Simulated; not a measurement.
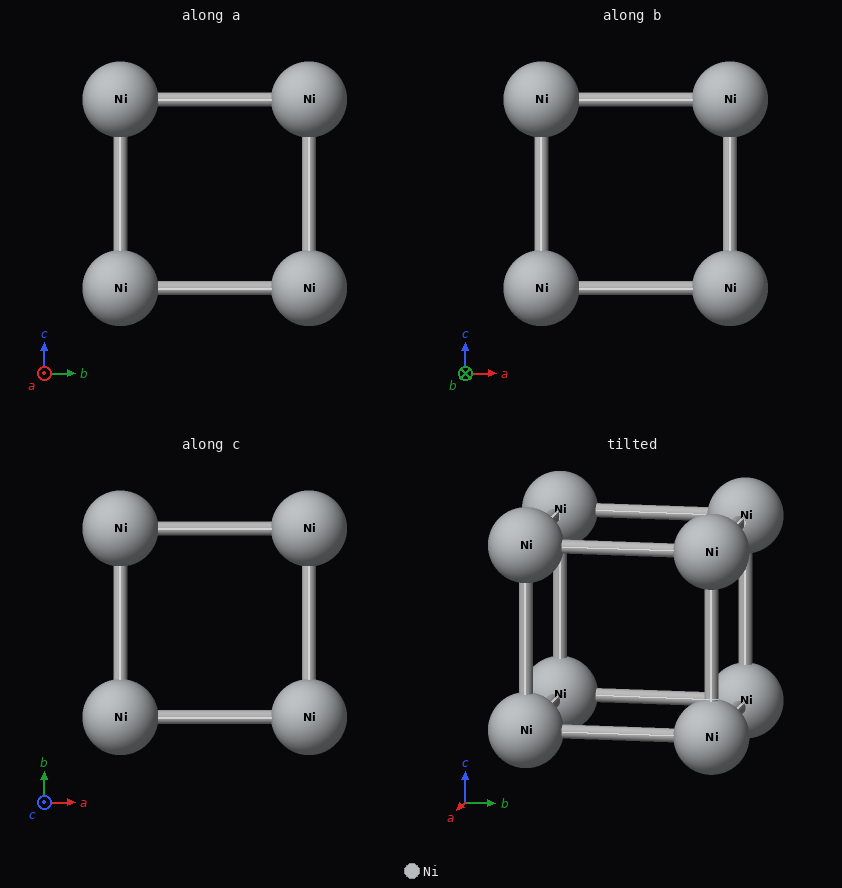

We look at a ball-and-stick model of the crystal along the a axis, along the b axis, along the c axis and slightly off an axis. The lines enclose the conventional unit cell; boundary atoms appear with their images.

Lattice parameters: a = 2.2848 Å, b = 2.2848 Å, c = 2.2848 Å, α = 90.000°, β = 90.000°, γ = 90.000°.

Reconstruct the structure as a CIF in P1 with every atom of the cell.

```cif
data_structure
_symmetry_space_group_name_H-M 'P 1'
_symmetry_Int_Tables_number 1
_cell_length_a 2.2848
_cell_length_b 2.2848
_cell_length_c 2.2848
_cell_angle_alpha 90.000
_cell_angle_beta 90.000
_cell_angle_gamma 90.000
_cell_volume 11.93
loop_
_atom_site_label
_atom_site_type_symbol
_atom_site_fract_x
_atom_site_fract_y
_atom_site_fract_z
_atom_site_occupancy
Ni1 Ni 0.0000 0.0000 0.0000 1
```

It derives from a structure type filled with this element by a generator (whether the element takes this form wasn't checked). The structure drawn was relaxed with DFT, PBEsol, plane waves (420 eV) with PAW, scalar-relativistic.

Cost: the PBEsol relaxation behind this (2 atoms in its input) took 5.8 s of wall time on 2 threads (processor not recorded). The program was a development build.
